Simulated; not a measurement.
Ti (Fm-3m, No. 225): the end point of a relaxation with DFT r2SCAN, scalar-relativistic, plane waves, PAW; the starting structure was generated, so it need not be a known form of this composition.

```cif
data_structure
_symmetry_space_group_name_H-M 'Fm-3m'
_symmetry_Int_Tables_number 225
_cell_length_a 4.1104
_cell_length_b 4.1104
_cell_length_c 4.1104
_cell_angle_alpha 90.000
_cell_angle_beta 90.000
_cell_angle_gamma 90.000
_cell_volume 69.45
loop_
_atom_site_label
_atom_site_type_symbol
_atom_site_symmetry_multiplicity
_atom_site_Wyckoff_symbol
_atom_site_fract_x
_atom_site_fract_y
_atom_site_fract_z
_atom_site_occupancy
Ti1 Ti 4 a 0.00000 0.00000 0.00000 1
```

> What will a map of the projected electrostatic potential along [001] show? Computed as the sum of neutral-atom potentials (tabulated electron scattering factors, B = 0.3 Å²) projected along the beam and smoothed by 0.25 Å; brighter is more positive. The display is stretched by a gamma of 0.6; percentages refer to the linear signal.

The columns repeat on a square net with a repeat of 2.06 Å (plane group p4mm). All columns are alike (Ti). The shortest distance between visible columns is 2.06 Å in projection. Along the beam the structure repeats every 4.11 Å.

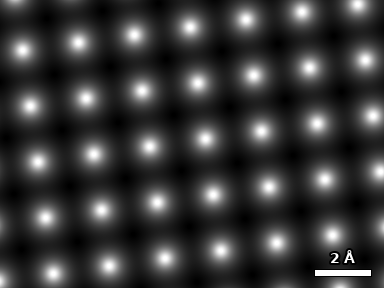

The simulated image.

> What mean inner potential do neutral atoms give for this crystal?

About 24 V (the sum of the forward scattering factors over the cell volume; bonding usually lowers the true value).

Time and hardware: the r2SCAN cell relaxation behind this took 26 s of wall time on one thread (processor not recorded). The program was a development build.
